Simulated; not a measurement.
# Bi chain started as a zigzag: one chain at several levels of theory, part 2 of 4

Aim: how far do the period, the moment and the conductance of the Bi chain started as a zigzag depend on the functional, the datasets and spin-orbit coupling, and at what cost?

DFT PBE, plane waves, PAW; relaxation of a chain's period (the session's first sound run).

So far. Step 2 (Relaxation of atoms and period, level PBE, cutoff 420 …): The cell's length comes to 4.178 Å with no moment. That is -16 % against the start, more than a small adjustment.

## 3. Bands of the perfect wire, level PBE, k-mesh 1×1×20

This step: DFT PBE, plane waves, PAW; channels and complex bands of a perfect chain.

At the relaxed period the Bloch states of the perfect chain are found at each energy: those that move forward count the open channels, and those that decay describe how a disturbance dies away inside the wire itself. An energy step of 0.035 eV is under the 0.039 eV that the program asks for its thermal average at 300 K.

File input.yaml:

```yaml
crystal:
  lattice:
    - [9.0, 0.0, 0.0]
    - [0.0, 7.5, 0.0]
    - [0.0, 0.0, 4.1782704724]
  atoms:
    - { symbol: Bi, position: [0.388258275, 0.5, 0.0] }
    - { symbol: Bi, position: [0.611741725, 0.5, 0.5] }
kpoints:
  mp_grid: { grid: [1, 1, 20] }
  band_path: { path: ["Γ", Z], npoints: 60 }
scf:
  occupations: { method: fermi_dirac, width: 0.05 }
hamiltonian:
  xc: pbe
output:
  transmission:
    e_range: [-2, 2]
    de: 0.035
    kmesh: [1, 1]
    reduced_basis: true
    leads: [[0, 0]]
  dos: { projected: true, e_range: [-6, 4] }
  write_potential: true
  write_density: true
  volumetric_format: npy
  elf: true
```

Launch:

```bash
$ dft run input.yaml --threads 4 --pin off --max-ram 8192MiB --backend cpu --events-out ev --progress --plain --runs-dir out
```

Numbers of over 12 decimals in the logs are rounded to 6 here.

Log:

```text
[...]
Crystal: 2 atoms, lattice volume = 282.033 Å³
Basis set: ecut = 420 eV, 5499 PW (Γ)
Bands: 19, of which v1, the nominal top of the filled ones, is band 15 counted from 1 (14 counted from 0)
Symmetry: 8 space group operations
[...]
k-points: 11 of 20
[...]
SCF iter   1: F=—  HF=-24791.892410 eV  |F-HF|=—  |Δ(HF+E_count)|=         —  Δρ=7.06e-4  dr2=2.85e-3  ethr=1.77e-3  ⟨swp⟩=6.8  Hψ=1079  notcnv=0
[...]
SCF iter   6: F=-24791.895221 eV  HF=-24791.895221 eV  |F-HF|=1.78e-8  |Δ(HF+E_count)|=   2.17e-7  Δρ=2.04e-6  dr2=1.42e-8  ethr=3.33e-10  ⟨swp⟩=5.9  Hψ=685  notcnv=0
SCF 1 converged in 6 iterations: F = -24791.895221 eV  dr2 = 1.42e-8
[...]
NSCF: frozen V_eff on 61 k-points
transmission: 6 of 36 steps passed
transmission: 12 of 36 steps passed
[...]
transmission: 36 of 36 steps passed
WARN: The output density's exchange-correlation potential varies sharply where the density is thin. Do not read a vacuum level from v_tot or v_xc, or from such a field of the output density. On a cell that repeats whose density bears no net charge and no dipole along the vacuum's axis use v_es (v_loc + v_h of the components); under efield.dipole_correction with no amplitude use v_es + v_field, which holds any externa [...]
SCF converged after 6 iterations
Free energy (F): -24791.895221 eV
[...]
Internal energy: -24791.887746 eV  (E = F + TS)
E sigma→0 (E₀):  -24791.891484 eV
Entropy (-TS):   -0.007475 eV (-3.737 meV/atom)
Fermi energy:    -0.794667 eV
[...]
--- Band table (eV; the first three rows and the last of 11) ---
  k-point 0: bands = [... 11 lower, -9.2857, -2.5195, -1.7519, -1.3786, 0.3808, 0.8673, 2.1833, 2.9608]
  k-point 1: bands = [... 11 lower, -9.2975, -2.4996, -1.7513, -1.5607, 0.3790, 1.0824, 2.1470, 2.8486]
  k-point 2: bands = [... 11 lower, -9.3343, -2.4399, -1.9611, -1.7539, 0.3714, 1.5734, 1.9820, 2.7093]
  k-point 10: bands = [... 11 lower, -10.8897, -3.1621, -3.1621, -0.7946, -0.7946, 1.8299, 1.8299, 4.5172]
--- Transmission ---
  basis      : 595 plane waves across, 6 finite elements along
  points     : 1, standing for a mesh of 1 x 1
  filling    : by the input's occupations and mesh, since the crystals that have channels conduct as metals do. If one of these is a semiconductor, that mesh has misplaced its level
  energies   : 115 from -2.000000 to 1.990000 eV about the Fermi level, 0.035000 eV apart; the leads are filled to 0.000000 eV, and channels, transmission and decay are at -0.005000 eV
  crystal 0  : Bi2, at the sites [0, 0], period 4.1783 Å: whole cells are its period
    offset         : up to 0.0000 Å between an atom of the period and one for which it stands
    filled         : 0.0 meV over the level at which it is neutral
    channels       : 1.000000e0 a spin
    conductance    : 1.1479e14 S/m² at 300 K; may be off by some 0.0 % by where its bands' edges are placed, 0.0 % from the distance to neutral
```

Run time: 34 s. Hardware: 4 threads of Arm Neoverse V2, shared host; peak memory 0.78 GiB; 2 min of CPU time.

Reading the cycles: dr2 is the Hartree energy of the density residual (eV), the measure of convergence; HF is the Harris–Foulkes estimate of the energy, which meets the free energy F at convergence.

Numbers from this step:

```yaml
energy_at_zero_smearing: -24791.8915 eV
channels_at_the_energy_nearest_the_fermi_level_one_spin: 1
conductance_of_the_lead_as_this_run_defines_it: 1.000 G₀
band_gap: 0 eV
```

Open channels of the lead, one spin against energy, zero at the Fermi level:

```csv
energy (eV),"open channels of the lead, one spin"
-2.000,2
-1.510,3
-0.985,3
-0.495,1
-0.005,1
0.485,1
1.010,1
1.500,0
```

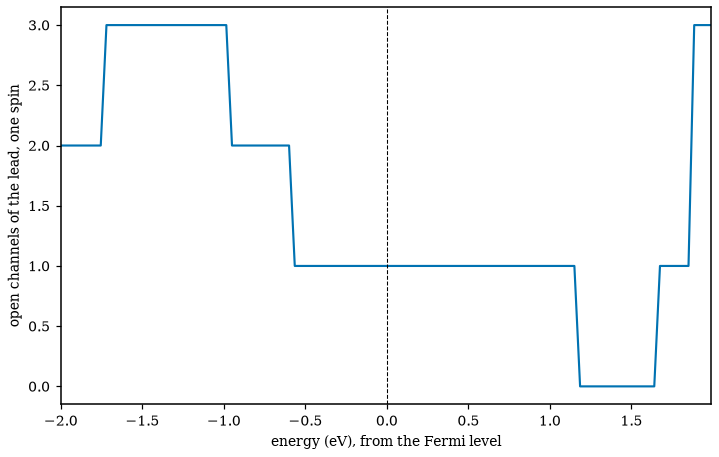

Open channels of the lead, one spin, plotted against energy.

The slowest values at each energy, most degenerate partners merged, listed up to 1.5 1/Å. Im kz of the slowest decaying states against energy, zero at the Fermi level:

```csv
energy (eV),decay 1 (Å⁻¹),decay 2 (Å⁻¹),decay 3 (Å⁻¹),decay 4 (Å⁻¹)
-2.000,0.277,0.618,1.06,1.18
-1.510,0.502,0.997,1.12,1.25
-0.985,0.208,0.926,1.06,1.19
-0.495,0.0486,0.277,0.852,0.997
-0.005,0.106,0.296,0.765,0.929
0.485,0.118,0.281,0.654,0.855
1.010,0.106,0.239,0.457,0.769
1.500,0.0600,0.164,0.351,0.678
```

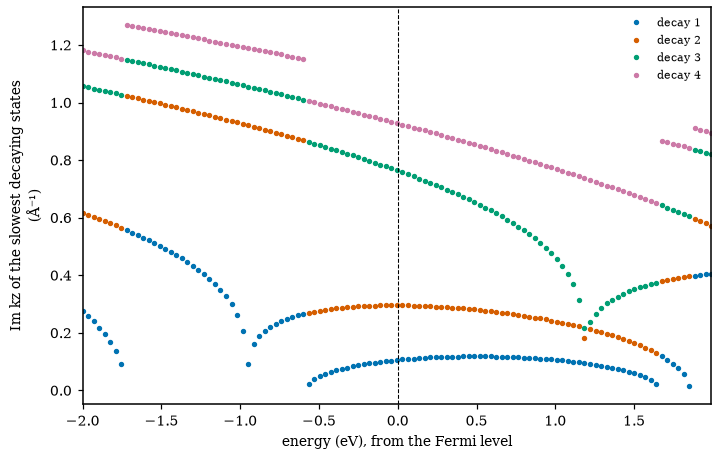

Im kz of the slowest decaying states against energy.

Electronic bands along the path, in eV, zero at the Fermi level:

```csv
point,band 13,band 14,band 15,band 16,band 17,band 18,band 19
Γ,-1.72,-0.96,-0.58,1.18,1.66,2.98,3.76
Z,-2.37,-2.37,0.00,0.00,2.62,2.62,5.31
```

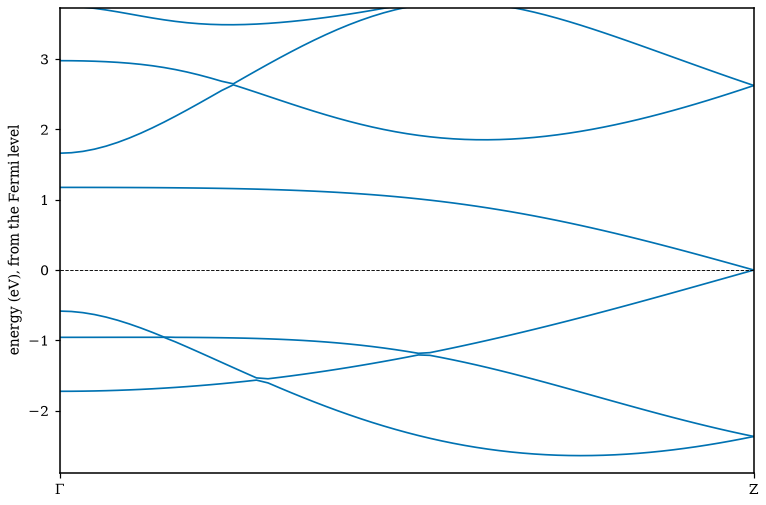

Electronic bands along the path.

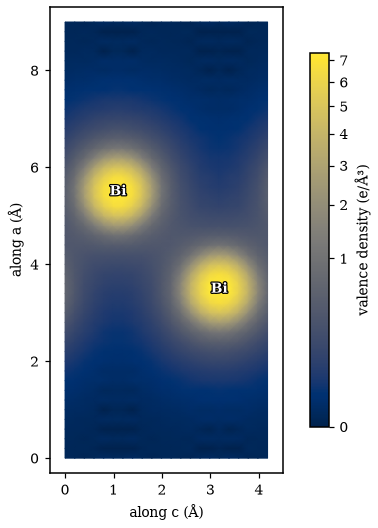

Valence density in the ca plane at fractional y = 0.500, with atoms of Bi within 0.2 Å of it. It is the smooth field of the valence electrons, not physical close to the nuclei. The map starts off the cell's origin, so that atoms lie inside it. The colour scale is stretched toward low values.

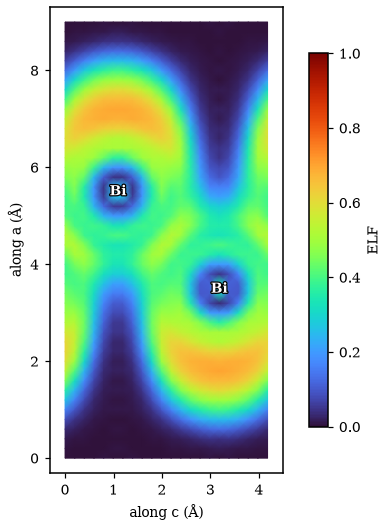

ELF in the ca plane at fractional y = 0.500, with atoms of Bi within 0.2 Å of it. It is the smooth field of the valence electrons, not physical close to the nuclei. The map starts off the cell's origin, so that atoms lie inside it.

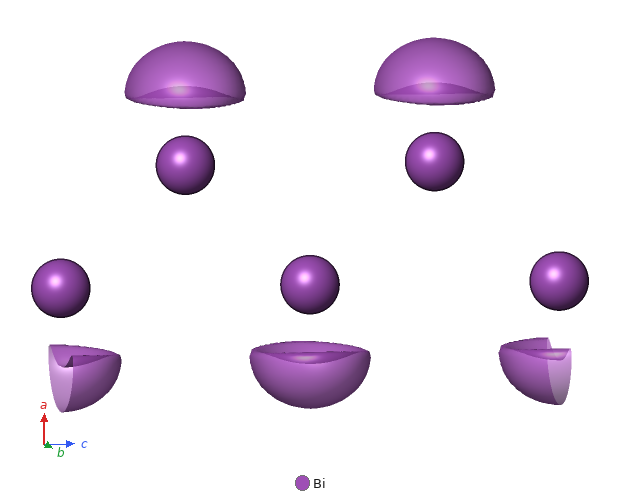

Surface of ELF = 0.62. 1×1×2 cells are drawn.

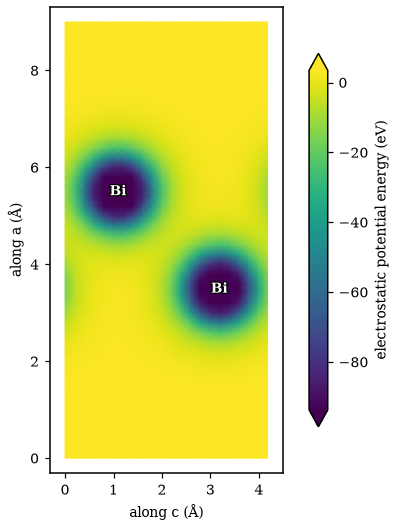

Electrostatic potential energy in the ca plane at fractional y = 0.500, with atoms of Bi within 0.2 Å of it. With pseudopotentials it is smooth inside the atoms' cores, unlike the true potential. The map starts off the cell's origin, so that atoms lie inside it.

By hand: the program gives 1.1479 × 10^14 S/m² over the cell's cross-section of 67.50 Å² = 6.750 × 10^-19 m², so one cell conducts 7.748 × 10^-5 S. Divided by G0 = 2e²/h = 7.748 × 10^-5 S this is 1.00 G0, a resistance of 12.9 kΩ.

At the computed energy nearest the Fermi level there are 1 channel a spin, and the thermal average gives 1.00 G₀.

## 4. Relaxation of atoms and period

This step: DFT RPBE, plane waves, PAW; relaxation of a chain's period.

The relaxation is repeated under another functional. RPBE strengthens the exchange enhancement and tends to longer, weaker bonds than PBE.

File input.yaml:

```yaml
crystal:
  lattice:
    - [9.0, 0.0, 0.0]
    - [0.0, 7.5, 0.0]
    - [0.0, 0.0, 4.9656972622]
  atoms:
    - { symbol: Bi, position: [0.426658109, 0.5, 0.0], spin: 0.5 }
    - { symbol: Bi, position: [0.573341891, 0.5, 0.5], spin: 0.5 }
magnetization:
  spin_polarized: true
kpoints:
  mp_grid: { grid: [1, 1, 17] }
scf:
  occupations: { method: fermi_dirac, width: 0.05 }
hamiltonian:
  xc: rpbe
relax:
  cell: { fix: [a, b, alpha, beta, gamma] }
  max_steps: 60
```

Log:

```text
[...]
Crystal: 2 atoms, lattice volume = 335.185 Å³
Basis set: ecut = 420 eV, 6555 PW (Γ), exchange–correlation on 128×108×72 points (8 copies of the dense FFT grid, shifted against one another)
Bands: 20, of which v1, the nominal top of the filled ones, is band 15 counted from 1 (14 counted from 0)
Symmetry: 8 space group operations
[...]
0.000000       0.000000      -0.002316
  P = ⅓ Tr σ = 0.0505 GPa (0.505 kbar)
--- Relaxed structure (8 steps of the walk, 8 accepted, 1 SCFs on fresh bases) ---
[...]
cell:  # Å, volume = 285.4729 Å³
    - [9.0, 0.0, 0.0]
    - [0.0, 7.5, 0.0]
    - [0.0, 0.0, 4.229228]
  atoms:
    - { symbol: Bi, position: [0.388036, 0.5, 0.0] }
    - { symbol: Bi, position: [0.611964, 0.5, 0.500000] }
[key lines of the parts left out:]
SCF converged after 6 iterations
Magnetization: 0.0000 μB (15.0000 up, 15.0000 down)
Free energy (F): -24823.389699 eV
Fermi energy:    -0.742542 eV
```

Elapsed: 19 s, on 4 threads; peak memory 0.62 GiB; 70 s of CPU time.

Relaxation path:

```csv
step,energy less that of the first step (eV),largest force component (eV/Å),pressure (GPa),volume (Å³)
1,0.0000,1.3883,0.81,335.18
2,-0.4460,0.5829,-0.39,335.24
3,-0.4690,1.3045,-1.22,322.92
4,-0.6498,0.4248,-0.75,320.40
5,-0.7966,0.4980,-0.57,303.64
6,-0.8706,0.3463,0.22,287.31
7,-0.8778,0.0490,0.05,284.33
8,-0.8782,0.0014,0.05,285.47
9*,-0.8767,0.0007,0.05,285.47
```

Relaxation steps marked * repeat the geometry before them on a plane-wave basis chosen anew for their cell, so energy and pressure can jump there.

The run keeps the 8 symmetry operations that it works with, so distortions that break them were not tested.

```csv
cell as run,before,after,change
c (Å),4.966,4.229,-14.8 %
```

The atoms that moved most (Å, along periodic axes as changes of fractional coordinates times the final cell, across vacuum about the mean position):

```csv
atom,dx,dy,dz,length
Bi1,-0.348,0.000,0.000,0.348
Bi2,0.348,0.000,0.000,0.348
```

The relaxed structure:

```cif
data_structure
_symmetry_space_group_name_H-M 'P 1'
_symmetry_Int_Tables_number 1
_cell_length_a 9.0000
_cell_length_b 7.5000
_cell_length_c 4.2292
_cell_angle_alpha 90.000
_cell_angle_beta 90.000
_cell_angle_gamma 90.000
_cell_volume 285.47
loop_
_atom_site_label
_atom_site_type_symbol
_atom_site_fract_x
_atom_site_fract_y
_atom_site_fract_z
_atom_site_occupancy
Bi1 Bi 0.38804 0.50000 0.00000 1
Bi2 Bi 0.61196 0.50000 0.50000 1
```

The cell's length comes to 4.229 Å, +1.2 % against the first run, with no moment. That is -15 % against the start, more than a small adjustment.

The cell shrank by 14.8 % in its periodic edges. From the first step to the last the energy fell by 0.877 eV, across changes of basis, and the largest move was 0.35 Å (Bi1 and 1 other atom alike).

## 5. The wire at its relaxed period, level RPBE, k-mesh 1×1×19

This step: DFT RPBE, plane waves, PAW; channels and complex bands of a perfect chain.

The channels are counted again under RPBE, at the period that it gave.

File input.yaml:

```yaml
crystal:
  lattice:
    - [9.0, 0.0, 0.0]
    - [0.0, 7.5, 0.0]
    - [0.0, 0.0, 4.2292279219]
  atoms:
    - { symbol: Bi, position: [0.388035644, 0.5, 0.0] }
    - { symbol: Bi, position: [0.611964356, 0.5, 0.5] }
kpoints:
  mp_grid: { grid: [1, 1, 19] }
  band_path: { path: ["Γ", Z], npoints: 60 }
scf:
  occupations: { method: fermi_dirac, width: 0.05 }
hamiltonian:
  xc: rpbe
output:
  transmission:
    e_range: [-2, 2]
    de: 0.035
    kmesh: [1, 1]
    reduced_basis: true
    leads: [[0, 0]]
  dos: { projected: true, e_range: [-6, 4] }
```

Log:

```text
[...]
Crystal: 2 atoms, lattice volume = 285.473 Å³
Basis set: ecut = 420 eV, 5577 PW (Γ)
Bands: 19, of which v1, the nominal top of the filled ones, is band 15 counted from 1 (14 counted from 0)
Symmetry: 8 space group operations
[...]
k-points: 10 of 19
[...]
k-point 9: bands = [... 11 lower, -10.6687, -3.1551, -2.9543, -0.8828, -0.6020, 1.7045, 2.0363, 4.1972]
--- Transmission ---
  basis      : 595 plane waves across, 6 finite elements along
  points     : 1, standing for a mesh of 1 x 1
[...]
crystal 0  : Bi2, at the sites [0, 0], period 4.2292 Å: whole cells are its period
[...]
filled         : 0.6 meV under the level at which it is neutral
    channels       : 1.000000e0 a spin
[...]
[key lines of the parts left out:]
SCF converged after 6 iterations
Free energy (F): -24823.389392 eV
Fermi energy:    -0.742397 eV
```

Elapsed: 35 s, on 4 threads; peak memory 0.8 GiB.

Open channels of the lead, one spin against energy, zero at the Fermi level:

```csv
energy (eV),"open channels of the lead, one spin"
-2.0000,2
-1.7550,2
-1.5100,3
-1.2650,3
-0.9850,3
-0.7400,2
-0.4950,1
-0.2500,1
-0.0050,1
0.2400,1
0.4850,1
0.7650,1
1.0100,1
1.2550,0
1.5000,0
1.7450,1
```

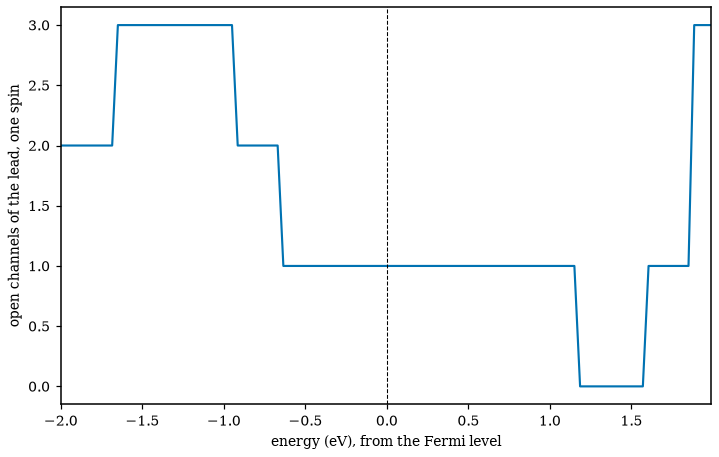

Open channels of the lead, one spin against energy.

At the computed energy nearest the Fermi level there are 1 channel a spin, and the thermal average gives 1.00 G₀.

## 6. Relaxation of atoms and period

This step: DFT PBEsol, plane waves, PAW; relaxation of a chain's period.

The relaxation is repeated under another functional. PBEsol weakens PBE's gradient terms and usually lands between LDA and PBE.

File input.yaml:

```yaml
crystal:
  lattice:
    - [9.0, 0.0, 0.0]
    - [0.0, 7.5, 0.0]
    - [0.0, 0.0, 4.9656972622]
  atoms:
    - { symbol: Bi, position: [0.426658109, 0.5, 0.0], spin: 0.5 }
    - { symbol: Bi, position: [0.573341891, 0.5, 0.5], spin: 0.5 }
magnetization:
  spin_polarized: true
kpoints:
  mp_grid: { grid: [1, 1, 17] }
scf:
  occupations: { method: fermi_dirac, width: 0.05 }
hamiltonian:
  xc: pbesol
relax:
  cell: { fix: [a, b, alpha, beta, gamma] }
  max_steps: 60
```

Log:

```text
[...]
Crystal: 2 atoms, lattice volume = 335.185 Å³
Basis set: ecut = 420 eV, 6555 PW (Γ), exchange–correlation on 128×108×72 points (8 copies of the dense FFT grid, shifted against one another)
Bands: 20, of which v1, the nominal top of the filled ones, is band 15 counted from 1 (14 counted from 0)
Symmetry: 8 space group operations
[...]
0.000000       0.268337       0.000000
        0.000000       0.000000      -0.008526
  P = ⅓ Tr σ = 0.0409 GPa (0.409 kbar)
--- Relaxed structure (9 steps of the walk, 8 accepted, 1 SCFs on fresh bases) ---
[...]
cell:  # Å, volume = 277.3200 Å³
    - [9.0, 0.0, 0.0]
    - [0.0, 7.5, 0.0]
    - [0.0, 0.0, 4.108445]
  atoms:
    - { symbol: Bi, position: [0.389042, 0.5, 0.0] }
    - { symbol: Bi, position: [0.610958, 0.5, 0.5] }
[key lines of the parts left out:]
SCF converged after 6 iterations
Magnetization: -0.0000 μB (15.0000 up, 15.0000 down)
Free energy (F): -24482.447244 eV
Fermi energy:    -0.808171 eV
```

It took 19 s on 4 threads; peak memory 0.62 GiB; 72 s of CPU time.

Relaxation path:

```csv
step,energy less that of the first step (eV),largest force component (eV/Å),pressure (GPa),volume (Å³)
1,0.0000,0.9450,0.39,335.18
2,-0.3536,0.3150,-0.63,329.98
3,-0.3343,1.6458,-1.49,315.04
4,-0.4871,0.0155,-0.73,321.87
5,-0.5998,0.1437,-0.69,313.49
6,-0.7369,0.1726,-0.53,300.92
7,-0.8438,0.0922,-0.17,284.16
8,-0.8554,0.0036,0.03,277.90
9,-0.8555,0.0016,0.04,277.32
10*,-0.8541,0.0007,0.04,277.32
```

Relaxation steps marked * repeat the geometry before them on a plane-wave basis chosen anew for their cell, so energy and pressure can jump there. Relaxation step 3 was tried and not accepted.

The run keeps the 8 symmetry operations that it works with, so distortions that break them were not tested.

```csv
cell as run,before,after,change
c (Å),4.966,4.108,-17.3 %
```

The atoms that moved most (Å, along periodic axes as changes of fractional coordinates times the final cell, across vacuum about the mean position):

```csv
atom,dx,dy,dz,length
Bi1,-0.339,0.000,0.000,0.339
Bi2,0.339,0.000,0.000,0.339
```

Final coordinates:

```xyz
2
Lattice="9.0000 0.0000 0.0000 0.0000 7.5000 0.0000 0.0000 0.0000 4.1084" Properties=species:S:1:pos:R:3
Bi    3.5014    3.7500    0.0000
Bi    5.4986    3.7500    2.0542
```

The cell's length comes to 4.108 Å, -1.7 % against the first run, with no moment. That is -17 % against the start, more than a small adjustment.

The cell shrank by 17.3 % in its periodic edges. From the first step to the last the energy fell by 0.854 eV, across changes of basis, and the largest move was 0.34 Å (Bi1 and 1 other atom alike).

## 7. The wire at its relaxed period, level PBEsol, k-mesh 1×1×20

This step: DFT PBEsol, plane waves, PAW; channels and complex bands of a perfect chain.

The channels are counted again under PBEsol, at the period that it gave.

File input.yaml:

```yaml
crystal:
  lattice:
    - [9.0, 0.0, 0.0]
    - [0.0, 7.5, 0.0]
    - [0.0, 0.0, 4.1084451788]
  atoms:
    - { symbol: Bi, position: [0.38904243, 0.5, 0.0] }
    - { symbol: Bi, position: [0.61095757, 0.5, 0.5] }
kpoints:
  mp_grid: { grid: [1, 1, 20] }
  band_path: { path: ["Γ", Z], npoints: 60 }
scf:
  occupations: { method: fermi_dirac, width: 0.05 }
hamiltonian:
  xc: pbesol
output:
  transmission:
    e_range: [-2, 2]
    de: 0.035
    kmesh: [1, 1]
    reduced_basis: true
    leads: [[0, 0]]
  dos: { projected: true, e_range: [-6, 4] }
```

Log:

```text
[...]
Crystal: 2 atoms, lattice volume = 277.320 Å³
Basis set: ecut = 420 eV, 5423 PW (Γ)
Bands: 19, of which v1, the nominal top of the filled ones, is band 15 counted from 1 (14 counted from 0)
Symmetry: 8 space group operations
[...]
k-points: 11 of 20
[...]
k-point 10: bands = [... 11 lower, -10.9542, -3.2547, -3.2547, -0.8071, -0.8071, 1.8895, 1.8895, 4.6746]
--- Transmission ---
  basis      : 595 plane waves across, 6 finite elements along
  points     : 1, standing for a mesh of 1 x 1
[...]
crystal 0  : Bi2, at the sites [0, 0], period 4.1084 Å: whole cells are its period
[...]
filled         : 0.1 meV over the level at which it is neutral
    channels       : 1.000000e0 a spin
[...]
[key lines of the parts left out:]
SCF converged after 6 iterations
Free energy (F): -24482.445312 eV
Fermi energy:    -0.807183 eV
```

Wall time 35 s (4 threads); peak memory 0.81 GiB; 2.1 min of CPU time.

At the computed energy nearest the Fermi level there are 1 channel a spin, and the thermal average gives 1.00 G₀.

[end of part 2 of 4]

[Logs are printed without paths, hosts, clocks, repeated set-up lines and the standing remarks that a program may print on its own settings, such as how far it seeks lower states.]

[Hosts, paths, dates, database ids (printed as entryN), source tags and the programs' standing remarks are cut or masked in the printed files.]
